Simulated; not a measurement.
# Single-point calculation, with input and output: ZrPt (part 1 of 2)

- system: ZrPt (slab, 6 atoms in the cell)
- method: DFT, PBE, all-electron LAPW, scalar-relativistic, no spin polarisation

Figures and captions count atoms from 1; the log counts them from 0 in places.

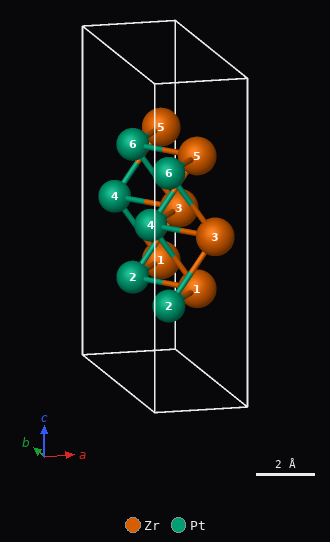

*The structure (ball-and-stick view of the 1 × 2 repeat of the cell, with the vacuum cut short, seen slightly off an axis; atoms are numbered from 1 in the order of the input).*

Near neighbours in the crystal (not all of them lie inside the picture): Zr has 6 Pt at 2.91 Å; Pt has 6 Zr at 2.91 Å; Zr has 8 Pt at 2.91 Å; Pt has 8 Zr at 2.91 Å.

**Input**
```yaml
crystal:
  lattice:
    - [3.3554250901, 0.0, 0.0]
    - [0.0, 4.74528767, 0.0]
    - [0.0, 0.0, 20.7453]
  atoms:
    - { symbol: Zr, position: [0.75, 0.75, 0.3856298133] }
    - { symbol: Pt, position: [0.25, 0.25, 0.3856298133] }
    - { symbol: Zr, position: [0.75, 0.25, 0.5] }
    - { symbol: Pt, position: [0.25, 0.75, 0.5] }
    - { symbol: Zr, position: [0.75, 0.75, 0.6143701867] }
    - { symbol: Pt, position: [0.25, 0.25, 0.6143701867] }
kpoints:
  mp_grid: { grid: [11, 8, 1] }
scf:
  occupations: { method: fermi_dirac, width: 0.08 }
hamiltonian:
  xc: pbe
  pseudopotentials: { kind: all_electron, lapw: { basis_error: 0.001 } }
output:
  forces: true
  stress: true
  eigenvalues: true
  populations: true
  dos: { projected: true, de: 0.2, e_range: [-14, 8] }
efield:
  axis: 3
  amplitude: 0
  dipole_correction: true
```

Run as:
```bash
dft run input.yaml --threads 2 --pin off --max-ram 4096MiB --backend cpu --events-out ev --progress --plain --runs-dir out
```

**The program's output**
```
Zr: projections on atomic orbitals take those of the free atom 1s2 2s2 2p6 3s2 3p6 3d10 4s2 4p6 4d2 5s2, of charge +0.00 (hamiltonian.pseudopotentials.projection_atoms)
Pt: projections on atomic orbitals take those of the free atom 1s2 2s2 2p6 3s2 3p6 3d10 4s2 4p6 4d10 4f14 5s2 5p6 5d9 6s1, of charge +0.00 (hamiltonian.pseudopotentials.projection_atoms)
LAPW: plane waves up to 7.609 Å⁻¹, error target 1.0e-3 eV per atom; small_component_spin mean_spin; Zr in spheres of 1.394 Å, 28 of its electrons in bands, Dirac shells []; Pt in spheres of 1.512 Å, 42 of its electrons in bands, Dirac shells [] (how accurate: hamiltonian.pseudopotentials.lapw.basis_error, Limitations)
Engine: dft, x86_64-unknown-linux-gnu
Pseudopotentials: kind: all_electron
Pseudopotential: Zr, LAPW, valence charge 28, lapw/all_electron/scalar/gaussian/Zr, Koelling and Harmon's equation, gaussian nucleus
Pseudopotential: Pt, LAPW, valence charge 42, lapw/all_electron/scalar/gaussian/Pt, Koelling and Harmon's equation, gaussian nucleus
Functional definition: PBE
  parameter kappa = 0.804
  parameter beta = 0.06672455060314922
  exchange = pbe_x(kappa = kappa, mu = beta*pi^2/3)
  correlation = pbe_c(beta = beta)
Crystal: 6 atoms, lattice volume = 330.316 Å³
Basis set: ecut = 220.59297354323425 eV, 2393 PW (Γ), exchange–correlation at level 2
Bands: 126, of which v1, the nominal top of the filled ones, is band 105 counted from 1 (104 counted from 0)
Symmetry: 4 space group operations
k-points: 30 of 88
Non-local potential: Zr, projectors of the file, none
Non-local potential: Pt, projectors of the file, none
Initial density: superposition of atomic densities (neutral atoms: chi_scale 0, normalization atom)
Initial wavefunctions: plane waves of lowest kinetic energy (no species holds an atomic orbital)
Functional: x = pbe(κ = 0.804, μ = 0.2195149727645171), c = pbe(β = 0.06672455060314922)
iter 1 solved again at ethr=4.86e-3 eV; its pass at ethr=1.00e-1 eV (dr2=1.02e1 eV) is discarded
SCF iter   1: F=—  HF=-1796658.829435 eV  |F-HF|=—  |Δ(HF+E_count)|=         —  Δρ=2.10e-2  dr2=1.02e1  ethr=4.86e-3  p=0.000 e·Å  D=7.76e-15 V/Å  ΔV_dip=-0.00 eV  dr2_dipole=1.16e-12  V_vac-E_F(+/−)=5.92/5.92 eV  ⟨swp⟩=2.0  Hψ=23534  notcnv=0
efield: sawtooth ramp at fractional position 0.9500 (placed from the atoms, in the widest stretch of the axis that holds none; the zero of the levels goes with the place), width 0.1000; the density the first Hamiltonian is built on has a dipole p = 0.000 e·Å; the dipole correction subtracts the counter field D = 1.92e-13 V/Å, which shifts the + side's vacuum level by -0.00 eV against the − side's; the planar-averaged density in the ramp window peaks in size at 2.7e-6 e/Å³
preconditioner: auto → LDOS  [metal: Δε(μ)=0.012 eV  Ē_g=6.672 eV  σ=0.080 eV  W_gap=0.04  n_scr=96 (ndim 8)  ℏωp=13.2 eV  f_vac=0.606  D(μ)=7.03/eV (n_scr^D=36)  β→1.0]
SCF iter   2: F=—  HF=-1796657.695400 eV  |F-HF|=—  |Δ(HF+E_count)|=    1.13e0  Δρ=1.52e-2  dr2=2.40e0  ethr=4.86e-3  p=0.000 e·Å  D=8.54e-8 V/Å  ΔV_dip=-0.00 eV  dr2_dipole=4.91e-12  V_vac-E_F(+/−)=3.96/3.96 eV  ⟨swp⟩=3.0  Hψ=12117  notcnv=0
SCF iter   3: F=—  HF=-1796656.120986 eV  |F-HF|=—  |Δ(HF+E_count)|=    1.57e0  Δρ=4.08e-3  dr2=4.32e-1  ethr=1.15e-3  p=0.000 e·Å  D=4.10e-8 V/Å  ΔV_dip=-0.00 eV  dr2_dipole=2.63e-13  V_vac-E_F(+/−)=4.54/4.54 eV  ⟨swp⟩=3.0  Hψ=12178  notcnv=0
iter 4 solved again at ethr=1.60e-5 eV; its pass at ethr=2.06e-4 eV (dr2=3.36e-2 eV) is discarded
SCF iter   4: F=—  HF=-1796656.031043 eV  |F-HF|=—  |Δ(HF+E_count)|=         —  Δρ=1.77e-3  dr2=3.34e-2  ethr=1.60e-5  p=-0.000 e·Å  D=-2.34e-8 V/Å  ΔV_dip=0.00 eV  dr2_dipole=4.08e-13  V_vac-E_F(+/−)=4.22/4.22 eV  ⟨swp⟩=2.0  Hψ=19571  notcnv=0
the basis was enlarged: its passes take 1.8 MiB over the memory plan, 2 of 2 planned eigensolver slots
SCF iter   5: F=—  HF=-1796656.028718 eV  |F-HF|=—  |Δ(HF+E_count)|=   2.33e-3  Δρ=4.80e-4  dr2=1.32e-3  ethr=1.59e-5  p=-0.000 e·Å  D=-2.05e-8 V/Å  ΔV_dip=0.00 eV  dr2_dipole=9.75e-15  V_vac-E_F(+/−)=4.07/4.07 eV  ⟨swp⟩=3.0  Hψ=11518  notcnv=0
SCF iter   6: F=—  HF=-1796656.029134 eV  |F-HF|=—  |Δ(HF+E_count)|=   4.16e-4  Δρ=1.86e-4  dr2=1.49e-4  ethr=6.29e-7  p=-0.000 e·Å  D=-4.42e-9 V/Å  ΔV_dip=0.00 eV  dr2_dipole=1.03e-14  V_vac-E_F(+/−)=4.04/4.04 eV  ⟨swp⟩=3.0  Hψ=11552  notcnv=0
SCF iter   7: F=—  HF=-1796656.029233 eV  |F-HF|=—  |Δ(HF+E_count)|=   9.90e-5  Δρ=7.93e-5  dr2=4.60e-5  ethr=7.08e-8  p=0.000 e·Å  D=8.76e-10 V/Å  ΔV_dip=-0.00 eV  dr2_dipole=1.94e-15  V_vac-E_F(+/−)=4.03/4.03 eV  ⟨swp⟩=3.0  Hψ=11610  notcnv=0
SCF iter   8: F=—  HF=-1796656.029278 eV  |F-HF|=—  |Δ(HF+E_count)|=   4.48e-5  Δρ=2.86e-5  dr2=5.66e-6  ethr=2.19e-8  p=0.000 e·Å  D=5.84e-9 V/Å  ΔV_dip=-0.00 eV  dr2_dipole=1.25e-14  V_vac-E_F(+/−)=4.02/4.02 eV  ⟨swp⟩=3.0  Hψ=11979  notcnv=0
SCF iter   9: F=—  HF=-1796656.029280 eV  |F-HF|=—  |Δ(HF+E_count)|=   1.80e-6  Δρ=1.16e-5  dr2=1.04e-6  ethr=2.70e-9  p=0.000 e·Å  D=1.91e-9 V/Å  ΔV_dip=-0.00 eV  dr2_dipole=3.68e-16  V_vac-E_F(+/−)=4.02/4.02 eV  ⟨swp⟩=3.0  Hψ=11853  notcnv=0
SCF iter  10: F=-1796656.029280 eV  HF=-1796656.029280 eV  |F-HF|=1.16e-7  |Δ(HF+E_count)|=   5.50e-7  Δρ=3.74e-6  dr2=6.87e-8  ethr=4.93e-10  p=0.000 e·Å  D=1.08e-9 V/Å  ΔV_dip=-0.00 eV  dr2_dipole=1.60e-17  V_vac-E_F(+/−)=4.02/4.02 eV  ⟨swp⟩=3.0  Hψ=11931  notcnv=0
SCF 1 converged in 10 iterations: F = -1796656.029280 eV  dr2 = 6.87e-8
```

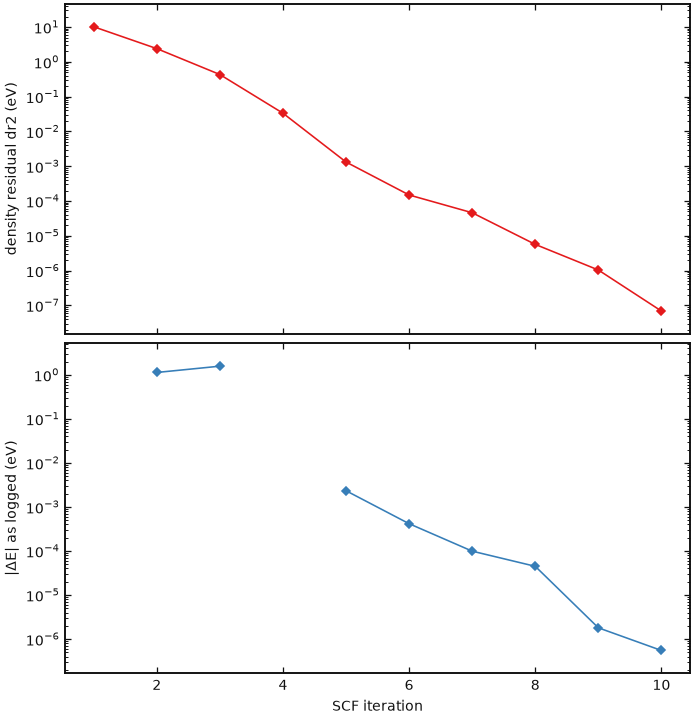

*Convergence of the self-consistent field: density residual dr2 and size of the energy change against the SCF iteration.*

The residual falls at every step.

```
SCF converged after 10 iterations
Free energy (F): -1796656.029280 eV
Harris-Foulkes:  -1796656.029280 eV  (|F-HF|=1.16e-7)
Internal energy: -1796655.877639 eV  (E = F + TS)
E sigma→0 (E₀):  -1796655.953460 eV
Entropy (-TS):   -0.151641 eV (-25.273 meV/atom)
Fermi energy:    4.855173 eV
Dipole field:    D = 0.000000 V/Å  (p = 0.000000 e·Å, saw-weighted, corrected)
Work function:   Φ+ = 4.0166 eV   Φ− = 4.0166 eV
Levels:          The Fermi level and band energies are counted from a zero that moves with the ramp; work functions are not
--- Per-component energies (eV) ---
  E_band       = -24094.188723
  E_kinetic    = 2010102.607363
  E_xc         = -38408.208044
  E_efield     = 0.000000  (sawtooth field / dipole correction)
  E_electrostatic = -3768350.276958  (all electrons and nuclei)
  E_smearing   = -0.151641  (= −TS)
  E_closure    = 0.000000  (closes the sum)
  E_atoms      = -1796613.088114  (free atoms, spherical and without spin; not in F)
  Σ components = -1796656.029280   (vs F -1796656.029280, Δ=0.00e0)
  Basis errors (estimates in eV, not in F): energy 3.3e-4 per atom: plane waves 2.9e-4 (1.7e-4 summed), levels above the bands 4.7e-37, relativity 5.1e-8, radial functions 3.9e-5, core shells 7.4e-7; eigenvalues (radial functions only) 1.0e-6; not estimated: angular momenta, meshes, grids; target (lapw.basis_error) 1.0e-3; muffin-tin radii Zr 1.394 Å, Pt 1.512 Å
--- Forces (eV/Å), atoms counted from 1 ---
  atom   1  Zr     0.00000000    -0.00000000    -0.04871082
  atom   2  Pt     0.00000000     0.00000000     0.85270240
  atom   3  Zr     0.00000000    -0.00000000    -0.00000001
  atom   4  Pt     0.00000000     0.00000000     0.00000001
  atom   5  Zr     0.00000000     0.00000000     0.04871080
  atom   6  Pt     0.00000000    -0.00000000    -0.85270239
  max |Σ_I F_I| component: 1.92e-8 eV/Å
--- Stress (GPa, compression-positive) ---
       -3.254088      -0.000000       0.000000
       -0.000000      -4.137519      -0.000000
        0.000000      -0.000000      -1.850187
  P = ⅓ Tr σ = -3.0806 GPa (-30.806 kbar)
--- Band table (eV; the first three rows and the last of 30) ---
  k-point 0: bands = ["-307.9302", "-307.9302", "-307.9221", "-307.9221", "-307.8959", "-307.8959", "-307.6626", "-307.6514", "-307.6469", "-298.7402", "-298.7348", "-298.7330", "-298.7327", "-298.7075", "-298.4055", "-298.4055", "-298.3946", "-298.3946", "-298.3809", "-298.3809", "-298.3586", "-298.3586", "-298.3530", "-298.3530", "-165.0914", "-165.0914", "-165.0885", "-165.0885", "-165.0669", "-165.0669", "-165.0642", "-165.0642", "-165.0583", "-165.0583", "-164.8224", "-164.8166", "-164.8146", "-164.8086", "-164.8060", "-93.9099", "-93.5418", "-93.5418", "-62.4756", "-62.4703", "-62.4700", "-62.4684", "-62.4531", "-62.4523", "-62.4438", "-62.1377", "-62.1377", "-62.1356", "-62.1356", "-62.1188", "-62.1188", "-62.1074", "-62.1074", "-62.1007", "-62.1007", "-62.0796", "-62.0796", "-62.0788", "-62.0788", "-48.1393", "-48.1224", "-48.0814", "-47.8241", "-47.8239", "-47.7477", "-47.7477", "-47.6674", "-47.6654", "-44.9071", "-44.9030", "-44.6858", "-23.0274", "-23.0087", "-22.9386", "-22.8933", "-22.6653", "-22.6629", "-22.6479", "-22.6456", "-22.5581", "-2.5211", "-1.0499", "-0.7761", "-0.2435", "-0.0893", "-0.0847", "0.4047", "0.8418", "1.1831", "1.2732", "1.3882", "1.6793", "1.8067", "1.9581", "2.2307", "2.3649", "2.6241", "2.9091", "4.8812", "5.1618", "5.2450", "5.4422", "5.4557", "5.6889", "5.7046", "5.9049", "6.6713", "6.8992", "6.9159", "7.1690", "7.5070", "7.7920", "8.4524", "8.4579", "8.5073", "8.6089", "8.9628", "9.9188", "9.9552", "11.2024", "11.3575", "11.7881"]
  k-point 1: bands = ["-307.9302", "-307.9302", "-307.9221", "-307.9221", "-307.8959", "-307.8959", "-307.6626", "-307.6514", "-307.6469", "-298.7402", "-298.7348", "-298.7330", "-298.7327", "-298.7075", "-298.4055", "-298.4055", "-298.3946", "-298.3946", "-298.3809", "-298.3809", "-298.3586", "-298.3586", "-298.3530", "-298.3530", "-165.0914", "-165.0914", "-165.0885", "-165.0885", "-165.0669", "-165.0669", "-165.0642", "-165.0642", "-165.0583", "-165.0583", "-164.8224", "-164.8166", "-164.8146", "-164.8086", "-164.8060", "-93.9099", "-93.5418", "-93.5418", "-62.4756", "-62.4703", "-62.4700", "-62.4684", "-62.4531", "-62.4523", "-62.4438", "-62.1378", "-62.1378", "-62.1356", "-62.1356", "-62.1188", "-62.1188", "-62.1074", "-62.1074", "-62.1007", "-62.1007", "-62.0796", "-62.0796", "-62.0788", "-62.0788", "-48.1397", "-48.1224", "-48.0814", "-47.8245", "-47.8244", "-47.7477", "-47.7477", "-47.6673", "-47.6655", "-44.9061", "-44.9022", "-44.6853", "-23.0248", "-23.0199", "-22.9320", "-22.9055", "-22.6659", "-22.6594", "-22.6480", "-22.6463", "-22.5594", "-2.3753", "-0.9144", "-0.6790", "-0.1633", "-0.0384", "-0.0172", "0.4751", "0.9377", "1.2048", "1.2584", "1.4803", "1.7457", "1.8093", "1.9339", "2.2049", "2.3787", "2.5710", "2.9155", "4.5068", "4.9164", "5.1370", "5.2219", "5.2402", "5.6165", "5.8045", "5.8610", "6.5863", "6.7739", "6.9496", "7.0967", "7.3660", "7.7632", "8.1122", "8.2151", "8.2970", "8.7128", "9.0794", "9.5270", "10.0284", "10.1525", "11.3944", "11.5410"]
```

A run of the calculation behind this (6 atoms in its input) took 2.4 min (wall time) on 2 threads of Intel Xeon 6975P-C (Granite Rapids), with a peak memory of 1.6 GiB. The host was shared with other jobs. The program was a development build.
